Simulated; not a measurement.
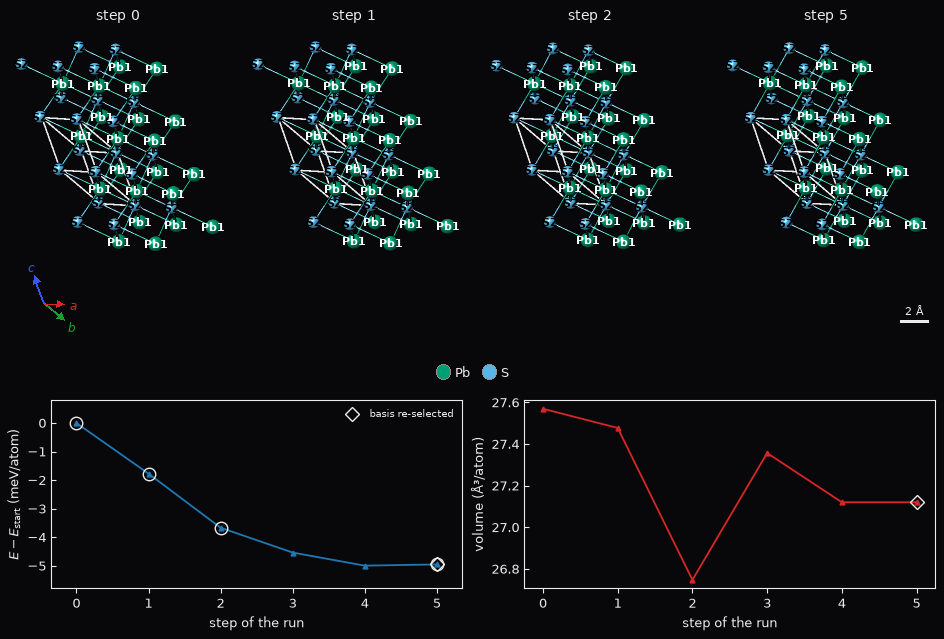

Frames of a relaxation of a crystal of PbS (a generated structure, set up in I4mm), marked on the history of the run. A ball-and-stick model of the cell of the calculation, repeated 2 × 1 × 2 with one cell outlined, seen from a free direction.

The calculation used DFT PBE, scalar-relativistic, plane waves, PAW.

Input file:
```yaml
crystal:
  lattice:
    - [-2.1192280763, 2.1192280763, 3.0693575983]
    - [2.1192280763, -2.1192280763, 3.0693575983]
    - [2.1192280763, 2.1192280763, -3.0693575983]
  atoms:
    - { symbol: Pb, position: [0.5217307859, 0.5217307859, 0.0] }
    - { symbol: S, position: [0.9796345174, 0.9796345174, 0.0] }
basis:
  ecutwfc: 420
kpoints:
  mp_grid: { grid: [10, 10, 10] }
hamiltonian:
  xc: pbe
scf:
  occupations: { method: gaussian, width: 0.02 }
output:
  forces: true
  stress: true
  eigenvalues: true
relax:
  adjacent_minimum: "off"
  f_tol: 0.01
  max_steps: 80
  cell: { stress_tol: 0.05 }
```

Run as
```bash
dft run input.yaml --threads 1 --pin off --max-ram 2560MiB --backend cpu --events-out ev --progress --plain --runs-dir out
```

> Describe the path.

After 4 accepted moves (5 points after the start) the energy has fallen by 5.0 meV per atom. Largest force component: 0.093 eV/Å at the start, 0.00082 eV/Å at the end. The pressure goes from 0.01 to 0.00 GPa. The SCF was repeated once at an unchanged geometry on a basis and grid sized afresh for the cell, which shifted the energy by less than 0.05 meV per atom at most. The largest moves relative to the cell, 0.12 Å, are those of Pb1 and S2. Pb1 goes along [−1 −1 0]. Largest moves by element: Pb 0.12 Å, S 0.12 Å. The volume changes by −1.6 %, with a = b = c 4.290 → 4.249 Å (−1.0 %), α 120.8° → 120.0°, β 120.8° → 120.0°, γ 88.6° → 90.0°. Some distances before and after: Pb1–S2 3.328 → 3.010 Å, Pb1–S2 (another image) 2.811 → 3.000 Å. Among the angles between lasting bonds that change: S2–Pb1–S2 170.1° → 179.8°, Pb1–S2–Pb1 170.1° → 179.8°, S2–Pb1–S2 94.9° → 90.1°. The space group (tolerance 0.01 Å) goes from I4mm (No. 107) to Fm-3m (No. 225). The run took 52 s on 1 thread of Arm Neoverse V1, with other jobs on the host, peak memory 0.4 GiB. Energy changes below include the shifts from bases selected anew. From step 0 to 1: Pb and S atoms move most (0.02 Å), volume −0.3 %, energy −1.8 meV per atom. From step 1 to 2: Pb and S atoms move most (0.07 Å), volume −2.7 %, energy −1.9 meV per atom. From step 2 to 5: Pb and S atoms move most (0.04 Å), volume +1.4 %, energy −1.3 meV per atom.

```json
{"step": "0", "E − E(0), meV/atom": "0.00", "largest force component, eV/Å": "0.0927", "pressure, GPa": "0.01", "volume, Å³/atom": "27.570", "note": ""}
{"step": "1", "E − E(0), meV/atom": "-1.77", "largest force component, eV/Å": "0.0722", "pressure, GPa": "-0.06", "volume, Å³/atom": "27.478", "note": ""}
{"step": "2", "E − E(0), meV/atom": "-3.67", "largest force component, eV/Å": "0.0286", "pressure, GPa": "0.84", "volume, Å³/atom": "26.747", "note": ""}
{"step": "3", "E − E(0), meV/atom": "-4.53", "largest force component, eV/Å": "0.0006", "pressure, GPa": "-0.44", "volume, Å³/atom": "27.357", "note": ""}
{"step": "4", "E − E(0), meV/atom": "-4.99", "largest force component, eV/Å": "0.0008", "pressure, GPa": "0.00", "volume, Å³/atom": "27.120", "note": ""}
{"step": "5", "E − E(0), meV/atom": "-4.95", "largest force component, eV/Å": "0.0008", "pressure, GPa": "0.00", "volume, Å³/atom": "27.120", "note": "same geometry, new basis"}
```
